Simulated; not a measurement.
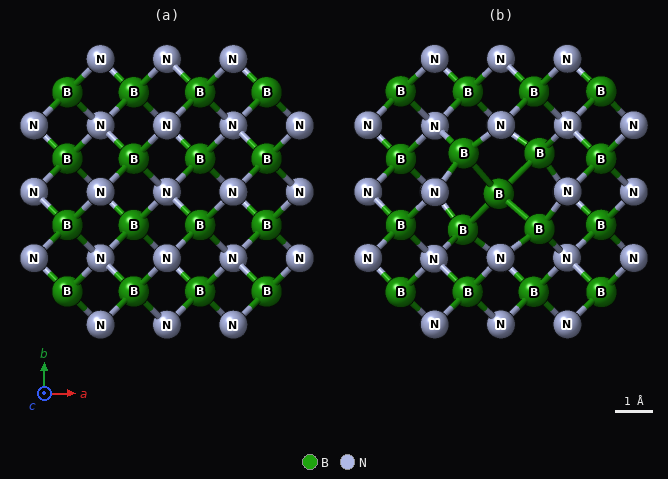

Left: perfect BN. Right: the same region with one point defect, after relaxing the atoms in a supercell of 64 sites. A ball-and-stick model of the atoms within 4.6 Å of one point, in a slice 5.0 Å thick across the line of sight, seen along the c axis.

Method: DFT, PBEsol, PAW, plane waves. Settings: plane-wave cutoff 420 eV; k-point mesh 1 × 1 × 1; mesh shifted by (0.25, 0.25, 0.25); collinear spin. Fermi-Dirac smearing of 0.01 eV. A uniform background neutralises the charged cell. The axes drawn are those of the host's conventional cell.

Question: Which defect is it?

Answer: A nitrogen atom is replaced by boron.

The charge state of the cell is +3.

Question: What does the relaxation do around it?

Answer: In the host the N atom has 4 B at 1.56 Å; the B atom ends with 4 B at 1.69 to 1.83 Å. Of the host's atoms, a boron atom moves furthest from its site, by 0.23 Å. The B atom itself moves about 0.10 Å from where it was put, the exact value depending on how a shift of the host is counted. The cell's net moment is 1.00 μB.

Limits of the set-up: the periodic images lie only 7.2 Å apart, so the values are limited by the cell's size; the cell is charged, on a uniform background, and energies carry no finite-size correction.

The PBEsol relaxation behind this (64 atoms in its input) took 40 s on 7 threads of Arm Neoverse V2. Launch command: `dft run in.yaml --threads 7 --pin off --max-ram 13300MiB --runs-dir r --events-out ev --progress --plain`. The machine was shared, and the program was a development build.
